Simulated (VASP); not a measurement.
Input of the run:

INCAR:
```
SYSTEM = YN
ALGO = Normal ; BPARAM = 11.95
CPARAM = 0.0093 ; EDIFF = 1E-6
ENCUT = 520 ; ISIF = 2
ISMEAR = 0 ; IVDW_NL = 2
KPAR = 4 ; LASPH = .True.
LCHARG = .False. ; LMAXMIX = 4
LMIXTAU = .True. ; LREAL = .False.
LUSE_VDW = .True. ; LWAVE = .False.
METAGGA = R2SCAN ; NBANDS = 15
NELM = 80 ; PREC = Accurate
SIGMA = 0.02
```

KPOINTS:
```
k-points
0
Gamma
  10 10 10
  0 0 0
```

POSCAR:
```
YN                                      
1.0
   -0.0000000000      2.4434190361      2.4434190361
    2.4434190361     -0.0000000000      2.4434190361
    2.4434190361      2.4434190361     -0.0000000000
  Y               N             
     1     1
Direct
     0.0000000000000000    0.0000000000000000    0.0000000000000000
     0.5000000000000000    0.5000000000000000    0.5000000000000000
```

KPOINTS_OPT:
```
path GXWKGLUWLK,UX
10
line-mode
reciprocal
 0.0000000000  0.0000000000  0.0000000000  G
 0.5000000000  0.0000000000  0.5000000000  X

 0.5000000000  0.0000000000  0.5000000000  X
 0.5000000000  0.2500000000  0.7500000000  W

 0.5000000000  0.2500000000  0.7500000000  W
 0.3750000000  0.3750000000  0.7500000000  K

 0.3750000000  0.3750000000  0.7500000000  K
 0.0000000000  0.0000000000  0.0000000000  G

 0.0000000000  0.0000000000  0.0000000000  G
 0.5000000000  0.5000000000  0.5000000000  L

 0.5000000000  0.5000000000  0.5000000000  L
 0.6250000000  0.2500000000  0.6250000000  U

 0.6250000000  0.2500000000  0.6250000000  U
 0.5000000000  0.2500000000  0.7500000000  W

 0.5000000000  0.2500000000  0.7500000000  W
 0.5000000000  0.5000000000  0.5000000000  L

 0.5000000000  0.5000000000  0.5000000000  L
 0.3750000000  0.3750000000  0.7500000000  K

 0.6250000000  0.2500000000  0.6250000000  U
 0.5000000000  0.0000000000  0.5000000000  X
```

System: rocksalt YN, space group Fm-3m (No. 225), 2 atoms in the primitive cell.

Level of theory: r2SCAN+rVV10, VASP PAW PBE potentials, release 64 (Y_sv, N), no spin polarisation, no spin-orbit coupling, 10×10×10 k mesh, 520 eV cutoff, Gaussian smearing of 0.02 eV; code VASP 6.6.1.

What will the band structure and density of states look like? The path is Γ–X–W–K–Γ–L–U–W–L–K|U–X.

A semiconductor. The gap along this path is 0.56 eV and indirect, from the valence-band top at Γ to the conduction-band bottom at X; the smallest direct gap is 0.97 eV, at X. Three bands meet at the valence-band top at Γ: it is triply degenerate (spin aside). The direct gaps are 0.97 eV at X, 4.21 eV at U and 3.57 eV at Γ. Within the window shown, the tallest peak of the filled states lies 1.7 eV under the valence-band top, at about 3.6 states per eV and cell.

The PAW data sets were made with another functional. LDA, GGA and most meta-GGA functionals understate gaps.

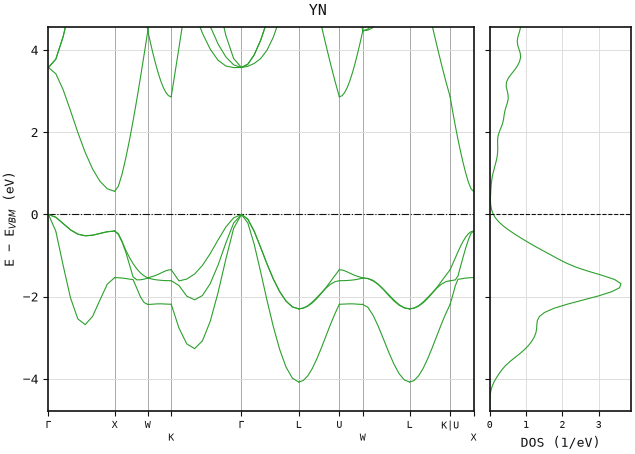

Band structure and density of states. Energies are counted from the top of the valence band. The DOS curve is built from the levels of the k mesh with Gaussians 0.55 eV wide, which also blur the band edges; ripples of that width can come from the mesh.

Run time: the VASP run behind this (2 atoms in its input) took 2.6 min on 4 MPI ranks of Intel Xeon Platinum 8259CL (Skylake/Cascade Lake). The command was `mpirun -np 4 vasp_std > vasp.out`. The host was shared with other jobs, which can slow a run.
